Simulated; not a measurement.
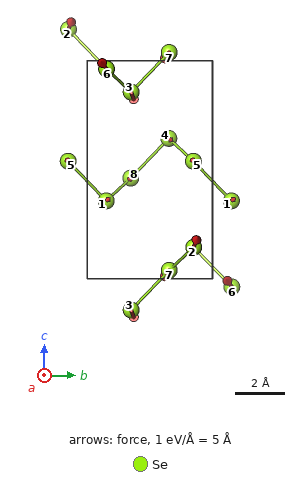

Starting geometry of solid Se (a generated structure, set up in P2_1) (coarse preliminary run) with the computed forces as red arrows. A ball-and-stick model of the cell of the calculation, seen along the a axis.

Method: DFT PBE, scalar-relativistic, plane waves, PAW. Settings: plane-wave cutoff 420 eV; k-point mesh 4 × 4 × 2; occupations gaussian; smearing width 0.1 eV; no spin polarisation; cell and atoms relaxed; force threshold 0.04 eV/Å; at most 70 steps.

**Is this structure relaxed? If not, where do the atoms go?**

It isn't relaxed: the largest force vector, on Se atoms, is 0.31 eV/Å. The final displacements have little in common with the starting forces (cosine between the two patterns 0.18). Over 4 accepted moves (6 points after the start) the energy falls by 4.8 meV per atom. The largest force component goes from 0.3 to 0.021 eV/Å. Pressure: 0.43 GPa at the start and −0.01 GPa at the end. The line search rejected the trial step at point 4 of the run, counted from 0. The SCF was repeated once at an unchanged geometry on a basis and grid sized afresh for the cell, which shifted the energy by less than 0.05 meV per atom at most. The largest moves relative to the cell, 0.16 Å, are those of Se2 and Se3. Se3 goes along [−2 −1 1]. The volume changes by +2.4 %, with a 5.644 → 5.523 Å (−2.2 %), b 5.217 → 5.421 Å (+3.9 %), c 9.076 → 9.139 Å (+0.7 %), β 90.5° → 90.2°. Near-neighbour distances that change, for instance: Se2–Se7 2.283 → 2.310 Å, Se1–Se5 2.438 → 2.433 Å, Se1–Se8 2.307 → 2.312 Å, Se2–Se6 2.440 → 2.436 Å. Among the angles between lasting bonds that change: Se6–Se3–Se7 106.2° → 108.2°. The space group, which depends on the tolerance, stays P2_1 (No. 4). Cost: 4 min on 1 thread of Arm Neoverse V1, on a shared host, peak memory 0.58 GiB.
